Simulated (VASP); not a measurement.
Run report: InSb$_{2}$As$_{3}$, geometry relaxation (part 1 of 6)

InSb$_{2}$As$_{3}$ (P1, 12 atoms in the cell), computed with Kohn-Sham DFT of a periodic cell, PBE, VASP PAW PBE potentials, recommended, no spin polarisation (VASP 6.6.1).

The structure was built on a prototype by a generator; it need not be a known phase.

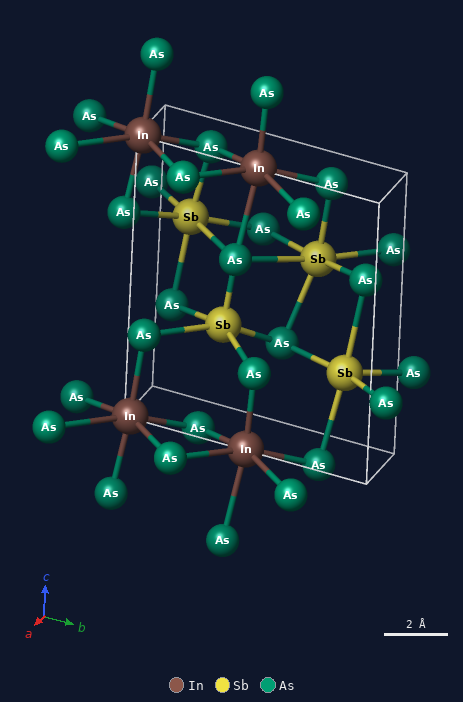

**Figure 1.** The structure as given in the input (ball-and-stick view of the cell of the calculation, set on other vectors, seen slightly off an axis; bonded neighbours outside the cell are drawn too). An atom can appear more than once, as a periodic image.

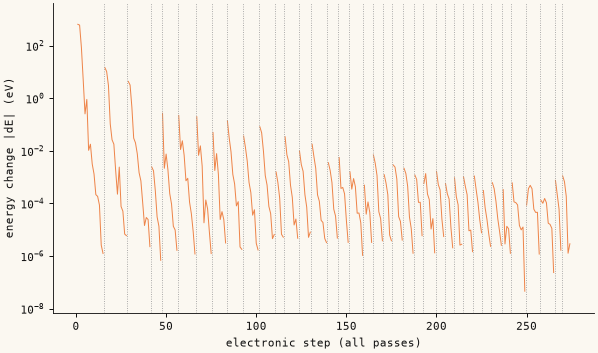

**Figure 2.** Convergence of the self-consistent field: energy change |dE| against the electronic step. Each stretch between dotted lines is the SCF of one geometry step of a relaxation. The 38 ionic steps take 4 to 15 electronic steps each. The density is held fixed in the first few steps, and dE rises again when its update begins.

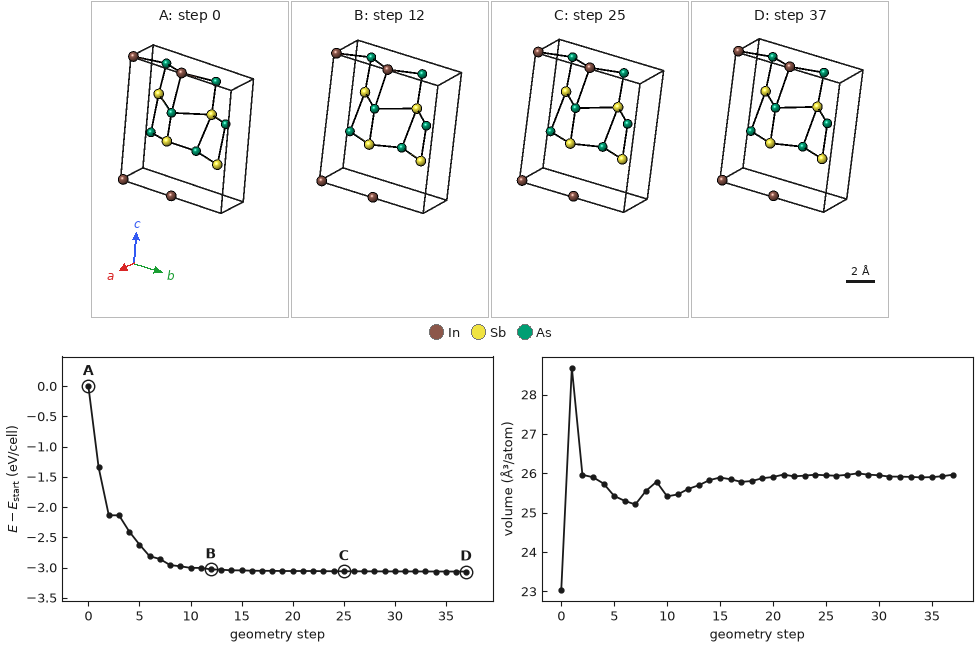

**Figure 3.** Frames of the relaxation (ball-and-stick view of the cell of the calculation, set on other vectors, seen slightly off an axis) above the curves, on which the letters mark them (steps are counted from 0).

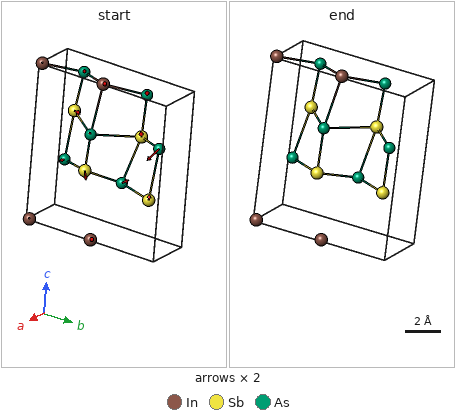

**Figure 4.** Before (left) and after (right) the relaxation, at one scale (ball-and-stick view of the cell of the calculation, set on other vectors, seen slightly off an axis). The red arrows give the displacements (without the part carried along by the change of the cell), magnified 2 times. The energy falls by 3.066 eV per cell of the calculation in 37 geometry steps. Largest force component: 6.1 eV/Å at the start, 0.023 eV/Å at the end. As10 moves most relative to the cell: 0.53 Å. By element the largest moves are As 0.53 Å, Sb 0.30 Å, In 0.21 Å. The drawn cell changes as follows: a 4.021 → 4.157 Å (+3.4 %), b 8.056 → 8.282 Å (+2.8 %), c 8.970 → 9.459 Å (+5.5 %), α 102.6° → 98.4°, β 101.9° → 104.2°, γ 92.1° → 91.8°; the volume changes by +12.7 %. Among the contacts that change: In1–As10 2.613 → 3.318 Å, Sb3–As9 2.257 → 2.748 Å, Sb4–As10 3.199 → 2.755 Å, Sb5–As10 2.558 → 3.002 Å. Among the angles that change: In2–As8–Sb3 113.1° → 95.9°, As7–Sb5–As10 94.2° → 77.4°, As10–Sb6–As12 77.3° → 93.8°. The space group stays P1 (No. 1). (Atoms are counted from 1 in the order of the input.)

The input and output of the run follow.

INCAR
```
  PREC = Normal
  ENCUT = 520
  EDIFF = 1E-5
  ISMEAR = 0
  SIGMA = 0.15
  LREAL = Auto
  LASPH = T
  NELM = 80
  ALGO = Fast
  ISIF = 3
  LWAVE = F
  LCHARG = F
  GGA = PE
  IBRION = 2
  NSW = 110
  EDIFFG = -0.03
  ISYM = 0
  KPAR = 4
```

KPOINTS
```
regular mesh
0
Gamma
  4 4 4
```

POSCAR
```
InSb2As3
1.0
   -4.0044129700      4.0803757800     17.0530839900
    2.0916926400     -2.0610148300      8.5524754800
    1.9283394300      1.9871477700     -8.5314382000
In Sb As
2 4 6
Direct
    0.0204827300      0.9786490200      0.0163076500
    0.4973728300      0.9662050000      0.9609450200
    0.3510000600      0.6767299500      0.0021167000
    0.8536908900      0.6526018900      0.0368965500
    0.1592995300      0.3194689600      0.9626789900
    0.6859264700      0.3007337600      0.0221619900
    0.0836377600      0.1677483800      0.0077987500
    0.5435806400      0.1996042400      0.9815044400
    0.4071871300      0.8460650700      0.0205647700
    0.9444610000      0.8580936900      0.0494913800
    0.2513396000      0.5196999600      0.0542121900
    0.7530170200      0.5472003200      0.0919442400
```

Launched with:
```bash
cat potpaw_PBE.64/In_d/POTCAR potpaw_PBE.64/Sb/POTCAR potpaw_PBE.64/As/POTCAR > POTCAR
mpirun -np 4 vasp_std > vasp.out
```

OSZICAR
```
N       E                     dE             d eps       ncg     rms          rms(c)
DAV:   1     0.653093107576E+03    0.65309E+03   -0.29657E+04  3240   0.161E+03
DAV:   2     0.423807295155E+02   -0.61071E+03   -0.59569E+03  3539   0.380E+02
DAV:   3    -0.425759282975E+02   -0.84957E+02   -0.81839E+02  4137   0.150E+02
DAV:   4    -0.475147217557E+02   -0.49388E+01   -0.48287E+01  3856   0.350E+01
DAV:   5    -0.477711363206E+02   -0.25641E+00   -0.25439E+00  5057   0.844E+00    0.997E+00
RMM:   6    -0.468624272091E+02    0.90871E+00   -0.20295E+00  3307   0.548E+00    0.578E+00
RMM:   7    -0.468729655953E+02   -0.10538E-01   -0.13804E+00  4017   0.352E+00    0.184E+00
RMM:   8    -0.468549761211E+02    0.17989E-01   -0.22271E-01  3385   0.278E+00    0.387E-01
RMM:   9    -0.468518093599E+02    0.31668E-02   -0.42599E-02  4300   0.130E+00    0.282E-01
RMM:  10    -0.468531298136E+02   -0.13205E-02   -0.16539E-02  4743   0.552E-01    0.248E-01
RMM:  11    -0.468529124155E+02    0.21740E-03   -0.20712E-03  4122   0.190E-01    0.179E-01
RMM:  12    -0.468530989055E+02   -0.18649E-03   -0.14753E-03  3691   0.142E-01    0.134E-01
RMM:  13    -0.468530117462E+02    0.87159E-04   -0.29098E-04  3686   0.101E-01    0.254E-02
RMM:  14    -0.468530143559E+02   -0.26097E-05   -0.15705E-04  3826   0.495E-02    0.350E-02
RMM:  15    -0.468530156118E+02   -0.12560E-05   -0.29252E-05  2194   0.288E-02
   1 F= -.46853016E+02 E0= -.46828643E+02  d E =-.468530E+02
       N       E                     dE             d eps       ncg     rms          rms(c)
DAV:   1    -0.616361344053E+02   -0.14783E+02   -0.74831E+02  4279   0.313E+02    0.230E+01
RMM:   2    -0.511750371036E+02    0.10461E+02   -0.50318E+01  3357   0.545E+01    0.103E+01
RMM:   3    -0.480952462535E+02    0.30798E+01   -0.14753E+01  3398   0.300E+01    0.471E+00
RMM:   4    -0.482015198290E+02   -0.10627E+00   -0.41252E+00  4579   0.118E+01    0.269E+00
RMM:   5    -0.481751320476E+02    0.26388E-01   -0.52135E-01  3859   0.448E+00    0.936E-01
RMM:   6    -0.481932648321E+02   -0.18133E-01   -0.22109E-01  5239   0.253E+00    0.890E-01
RMM:   7    -0.481950650286E+02   -0.18002E-02   -0.21584E-02  4516   0.655E-01    0.797E-01
RMM:   8    -0.481952910857E+02   -0.22606E-03   -0.66694E-03  5124   0.331E-01    0.565E-01
RMM:   9    -0.481928642104E+02    0.24269E-02   -0.59432E-03  3399   0.275E-01    0.378E-01
RMM:  10    -0.481927873415E+02    0.76869E-04   -0.15232E-03  4227   0.205E-01    0.495E-02
RMM:  11    -0.481928385067E+02   -0.51165E-04   -0.58842E-04  4591   0.910E-02    0.674E-02
RMM:  12    -0.481928453831E+02   -0.68764E-05   -0.15511E-04  3137   0.458E-02    0.129E-01
RMM:  13    -0.481928513471E+02   -0.59640E-05   -0.54802E-05  2104   0.288E-02
   2 F= -.48192851E+02 E0= -.48158212E+02  d E =-.133984E+01
       N       E                     dE             d eps       ncg     rms          rms(c)
DAV:   1    -0.525918584872E+02   -0.43990E+01   -0.12984E+02  3731   0.816E+01    0.129E+01
RMM:   2    -0.493877481262E+02    0.32041E+01   -0.11976E+01  3537   0.236E+01    0.464E+00
RMM:   3    -0.489308790805E+02    0.45687E+00   -0.28738E+00  3912   0.822E+00    0.123E+00
RMM:   4    -0.489615258396E+02   -0.30647E-01   -0.81636E-01  3984   0.530E+00    0.113E+00
RMM:   5    -0.489817380406E+02   -0.20212E-01   -0.25685E-01  4486   0.272E+00    0.139E+00
RMM:   6    -0.489894829272E+02   -0.77449E-02   -0.70864E-02  4768   0.124E+00    0.219E+00
RMM:   7    -0.489879984553E+02    0.14845E-02   -0.24597E-02  3300   0.106E+00    0.988E-01
RMM:   8    -0.489887231826E+02   -0.72473E-03   -0.75871E-03  4744   0.462E-01    0.897E-01
RMM:   9    -0.489888298067E+02   -0.10662E-03   -0.11441E-03  4599   0.161E-01    0.979E-01
RMM:  10    -0.489888443525E+02   -0.14546E-04   -0.20328E-04  4081   0.681E-02    0.953E-01
RMM:  11    -0.489888150424E+02    0.29310E-04   -0.86891E-05  3226   0.544E-02    0.722E-01
RMM:  12    -0.489887905051E+02    0.24537E-04   -0.72999E-05  3015   0.492E-02    0.524E-01
RMM:  13    -0.489887882166E+02    0.22884E-05   -0.21485E-05  2092   0.272E-02
   3 F= -.48988788E+02 E0= -.48961201E+02  d E =-.213577E+01
       N       E                     dE             d eps       ncg     rms          rms(c)
DAV:   1    -0.489912571277E+02   -0.24666E-02   -0.75534E-02  4296   0.231E+00    0.496E-01
RMM:   2    -0.489895103862E+02    0.17467E-02   -0.56049E-03  3493   0.546E-01    0.294E-01
RMM:   3    -0.489892034717E+02    0.30691E-03   -0.22974E-03  3506   0.297E-01    0.843E-02
RMM:   4    -0.489892342390E+02   -0.30767E-04   -0.46516E-04  4295   0.145E-01    0.213E-02
RMM:   5    -0.489892478701E+02   -0.13631E-04   -0.18850E-04  2979   0.626E-02    0.182E-02
RMM:   6    -0.489892485607E+02   -0.69061E-06   -0.16476E-05  1859   0.290E-02
   4 F= -.48989249E+02 E0= -.48961835E+02  d E =-.213623E+01
       N       E                     dE             d eps       ncg     rms          rms(c)
DAV:   1    -0.492607020244E+02   -0.27145E+00   -0.13244E+01  3265   0.154E+01    0.188E+00
RMM:   2    -0.492628870832E+02   -0.21851E-02   -0.67964E-01  3691   0.465E+00    0.879E-01
RMM:   3    -0.492552969703E+02    0.75901E-02   -0.20154E-01  4356   0.255E+00    0.448E-01
RMM:   4    -0.492572033913E+02   -0.19064E-02   -0.34636E-02  4463   0.994E-01    0.397E-01
RMM:   5    -0.492569650709E+02    0.23832E-03   -0.67889E-03  3825   0.434E-01    0.805E-02
RMM:   6    -0.492568699230E+02    0.95148E-04   -0.18127E-03  4193   0.228E-01    0.510E-02
RMM:   7    -0.492568835176E+02   -0.13595E-04   -0.63081E-04  4265   0.115E-01    0.514E-02
RMM:   8    -0.492568933715E+02   -0.98539E-05   -0.12677E-04  3730   0.546E-02    0.452E-02
RMM:   9    -0.492568950264E+02   -0.16550E-05   -0.27006E-05  2057   0.292E-02
   5 F= -.49256895E+02 E0= -.49232406E+02  d E =-.267646E+00
       N       E                     dE             d eps       ncg     rms          rms(c)
DAV:   1    -0.494799800274E+02   -0.22309E+00   -0.46499E+01  3310   0.287E+01    0.377E+00
RMM:   2    -0.494912739363E+02   -0.11294E-01   -0.24974E+00  3697   0.898E+00    0.168E+00
RMM:   3    -0.494670070944E+02    0.24267E-01   -0.70941E-01  4332   0.476E+00    0.872E-01
RMM:   4    -0.494738068824E+02   -0.67998E-02   -0.13350E-01  4541   0.195E+00    0.847E-01
RMM:   5    -0.494730761446E+02    0.73074E-03   -0.19823E-02  3874   0.750E-01    0.214E-01
RMM:   6    -0.494721676749E+02    0.90847E-03   -0.66460E-03  3907   0.445E-01    0.160E-01
RMM:   7    -0.494722799349E+02   -0.11226E-03   -0.27892E-03  4673   0.254E-01    0.939E-02
RMM:   8    -0.494723206978E+02   -0.40763E-04   -0.47178E-04  4393   0.969E-02    0.126E-01
RMM:   9    -0.494723294087E+02   -0.87110E-05   -0.10024E-04  2997   0.397E-02    0.139E-01
RMM:  10    -0.494723306109E+02   -0.12022E-05   -0.31570E-05  2134   0.249E-02
   6 F= -.49472331E+02 E0= -.49450005E+02  d E =-.483082E+00
       N       E                     dE             d eps       ncg     rms          rms(c)
DAV:   1    -0.496720459577E+02   -0.19972E+00   -0.17379E+01  3300   0.175E+01    0.211E+00
RMM:   2    -0.496788492743E+02   -0.68033E-02   -0.96471E-01  3650   0.544E+00    0.103E+00
RMM:   3    -0.496632942164E+02    0.15555E-01   -0.25270E-01  4201   0.292E+00    0.480E-01
RMM:   4    -0.496659279179E+02   -0.26337E-02   -0.55714E-02  4557   0.126E+00    0.447E-01
RMM:   5    -0.496659094758E+02    0.18442E-04   -0.79744E-03  3908   0.478E-01    0.898E-02
RMM:   6    -0.496657734755E+02    0.13600E-03   -0.24791E-03  4138   0.259E-01    0.395E-02
RMM:   7    -0.496658367643E+02   -0.63289E-04   -0.86744E-04  4668   0.137E-01    0.465E-02
RMM:   8    -0.496658449373E+02   -0.81730E-05   -0.12519E-04  3410   0.567E-02    0.398E-02
RMM:   9    -0.496658461859E+02   -0.12485E-05   -0.25127E-05  2020   0.263E-02
   7 F= -.49665846E+02 E0= -.49642579E+02  d E =-.193516E+00
       N       E                     dE             d eps       ncg     rms          rms(c)
DAV:   1    -0.497161352869E+02   -0.50290E-01   -0.85787E+00  3540   0.124E+01    0.149E+00
RMM:   2    -0.497179319311E+02   -0.17966E-02   -0.46441E-01  3632   0.377E+00    0.725E-01
RMM:   3    -0.497100312294E+02    0.79007E-02   -0.12194E-01  4212   0.201E+00    0.314E-01
RMM:   4    -0.497113048338E+02   -0.12736E-02   -0.26688E-02  4565   0.871E-01    0.293E-01
RMM:   5    -0.497113293856E+02   -0.24552E-04   -0.38937E-03  3919   0.327E-01    0.608E-02
RMM:   6    -0.497112804394E+02    0.48946E-04   -0.12221E-03  4274   0.174E-01    0.262E-02
RMM:   7    -0.497113048671E+02   -0.24428E-04   -0.38039E-04  4219   0.858E-02    0.284E-02
RMM:   8    -0.497113080209E+02   -0.31538E-05   -0.58939E-05  2665   0.389E-02
   8 F= -.49711308E+02 E0= -.49686547E+02  d E =-.238977E+00
       N       E                     dE             d eps       ncg     rms          rms(c)
DAV:   1    -0.498501281275E+02   -0.13882E+00   -0.11867E+01  3906   0.194E+01    0.175E+00
RMM:   2    -0.498194143162E+02    0.30714E-01   -0.49017E-01  3598   0.428E+00    0.740E-01
RMM:   3    -0.498101894299E+02    0.92249E-02   -0.10609E-01  4227   0.216E+00    0.218E-01
RMM:   4    -0.498114716004E+02   -0.12822E-02   -0.30782E-02  3941   0.943E-01    0.150E-01
RMM:   5    -0.498120252605E+02   -0.55366E-03   -0.64870E-03  5069   0.425E-01    0.200E-01
RMM:   6    -0.498121063125E+02   -0.81052E-04   -0.72243E-04  4188   0.133E-01    0.286E-01
RMM:   7    -0.498119888324E+02    0.11748E-03   -0.38144E-04  3555   0.883E-02    0.125E-01
RMM:   8    -0.498119910560E+02   -0.22235E-05   -0.23774E-04  3651   0.686E-02    0.585E-02
RMM:   9    -0.498119892527E+02    0.18032E-05   -0.47261E-05  2671   0.384E-02
   9 F= -.49811989E+02 E0= -.49786565E+02  d E =-.100681E+00
       N       E                     dE             d eps       ncg     rms          rms(c)
DAV:   1    -0.498487225072E+02   -0.36731E-01   -0.53827E+00  4066   0.128E+01    0.117E+00
RMM:   2    -0.498351622918E+02    0.13560E-01   -0.22526E-01  3611   0.286E+00    0.490E-01
RMM:   3    -0.498310639157E+02    0.40984E-02   -0.48517E-02  4227   0.144E+00    0.140E-01
RMM:   4    -0.498316937360E+02   -0.62982E-03   -0.14183E-02  3979   0.639E-01    0.105E-01
RMM:   5    -0.498319528238E+02   -0.25909E-03   -0.30286E-03  5032   0.288E-01    0.145E-01
RMM:   6    -0.498319888359E+02   -0.36012E-04   -0.34688E-04  4052   0.945E-02    0.208E-01
RMM:   7    -0.498319310350E+02    0.57801E-04   -0.18303E-04  3612   0.642E-02    0.904E-02
RMM:   8    -0.498319341175E+02   -0.30825E-05   -0.14282E-04  3320   0.558E-02    0.556E-02
RMM:   9    -0.498319324086E+02    0.17090E-05   -0.28629E-05  2230   0.304E-02
  10 F= -.49831932E+02 E0= -.49806290E+02  d E =-.120624E+00
       N       E                     dE             d eps       ncg     rms          rms(c)
DAV:   1    -0.499148312927E+02   -0.82897E-01   -0.70818E+00  4044   0.158E+01    0.175E+00
RMM:   2    -0.498661197764E+02    0.48712E-01   -0.32452E-01  3519   0.371E+00    0.728E-01
RMM:   3    -0.498564656569E+02    0.96541E-02   -0.81425E-02  4280   0.181E+00    0.168E-01
RMM:   4    -0.498576192510E+02   -0.11536E-02   -0.21561E-02  3908   0.811E-01    0.135E-01
RMM:   5    -0.498581215734E+02   -0.50232E-03   -0.57350E-03  4967   0.397E-01    0.192E-01
RMM:   6    -0.498581990553E+02   -0.77482E-04   -0.63098E-04  4321   0.138E-01    0.264E-01
RMM:   7    -0.498581578186E+02    0.41237E-04   -0.16594E-04  3519   0.856E-02    0.188E-01
RMM:   8    -0.498581532126E+02    0.46060E-05   -0.32250E-04  3381   0.108E-01    0.880E-02
RMM:   9    -0.498581598382E+02   -0.66256E-05   -0.76046E-05  3038   0.467E-02
  11 F= -.49858160E+02 E0= -.49833099E+02  d E =-.262274E-01
       N       E                     dE             d eps       ncg     rms          rms(c)
DAV:   1    -0.498597407097E+02   -0.15875E-02   -0.12468E-01  4280   0.219E+00    0.224E-01
RMM:   2    -0.498591106448E+02    0.63006E-03   -0.51097E-03  3503   0.468E-01    0.103E-01
RMM:   3    -0.498589505966E+02    0.16005E-03   -0.12635E-03  4236   0.237E-01    0.261E-02
RMM:   4    -0.498589573718E+02   -0.67752E-05   -0.33093E-04  3724   0.102E-01    0.144E-02
RMM:   5    -0.498589625949E+02   -0.52231E-05   -0.86497E-05  2835   0.531E-02
  12 F= -.49858963E+02 E0= -.49833829E+02  d E =-.270302E-01
       N       E                     dE             d eps       ncg     rms          rms(c)
DAV:   1    -0.498934910851E+02   -0.34534E-01   -0.48349E+00  3666   0.102E+01    0.950E-01
RMM:   2    -0.498863321700E+02    0.71589E-02   -0.15374E-01  3651   0.234E+00    0.457E-01
RMM:   3    -0.498824468773E+02    0.38853E-02   -0.42436E-02  4215   0.126E+00    0.143E-01
RMM:   4    -0.498829453116E+02   -0.49843E-03   -0.11049E-02  4319   0.583E-01    0.126E-01
RMM:   5    -0.498831158658E+02   -0.17055E-03   -0.23100E-03  4639   0.250E-01    0.110E-01
RMM:   6    -0.498831311085E+02   -0.15243E-04   -0.30072E-04  3573   0.104E-01    0.507E-02
RMM:   7    -0.498831054614E+02    0.25647E-04   -0.16057E-04  3784   0.856E-02    0.112E-02
RMM:   8    -0.498831102244E+02   -0.47630E-05   -0.55810E-05  2606   0.391E-02
  13 F= -.49883110E+02 E0= -.49858117E+02  d E =-.241476E-01
       N       E                     dE             d eps       ncg     rms          rms(c)
DAV:   1    -0.498929729199E+02   -0.98675E-02   -0.21583E+00  3810   0.669E+00    0.622E-01
RMM:   2    -0.498899672845E+02    0.30056E-02   -0.69679E-02  3651   0.156E+00    0.298E-01
RMM:   3    -0.498882925802E+02    0.16747E-02   -0.19207E-02  4219   0.837E-01    0.101E-01
RMM:   4    -0.498885103855E+02   -0.21781E-03   -0.49025E-03  4321   0.387E-01    0.878E-02
RMM:   5    -0.498885831933E+02   -0.72808E-04   -0.10513E-03  4516   0.168E-01    0.714E-02
RMM:   6    -0.498885883598E+02   -0.51665E-05   -0.14081E-04  3585   0.695E-02    0.384E-02
RMM:   7    -0.498885801993E+02    0.81605E-05   -0.75276E-05  3117   0.559E-02
  14 F= -.49888580E+02 E0= -.49863771E+02  d E =-.296176E-01
       N       E                     dE             d eps       ncg     rms          rms(c)
DAV:   1    -0.499065854294E+02   -0.17997E-01   -0.18452E+00  4090   0.696E+00    0.695E-01
RMM:   2    -0.499005323560E+02    0.60531E-02   -0.64509E-02  3581   0.162E+00    0.316E-01
RMM:   3    -0.498983454356E+02    0.21869E-02   -0.15973E-02  4086   0.854E-01    0.905E-02
RMM:   4    -0.498985586985E+02   -0.21326E-03   -0.52897E-03  3958   0.405E-01    0.638E-02
RMM:   5    -0.498986804001E+02   -0.12170E-03   -0.14115E-03  4720   0.206E-01    0.985E-02
RMM:   6    -0.498987032187E+02   -0.22819E-04   -0.16028E-04  3633   0.712E-02    0.138E-01
```

The PBE cell relaxation behind this (12 atoms in its input) needed 75 min of wall time on 4 MPI ranks of Intel Xeon 6975P-C (Granite Rapids). The host was shared with other jobs.
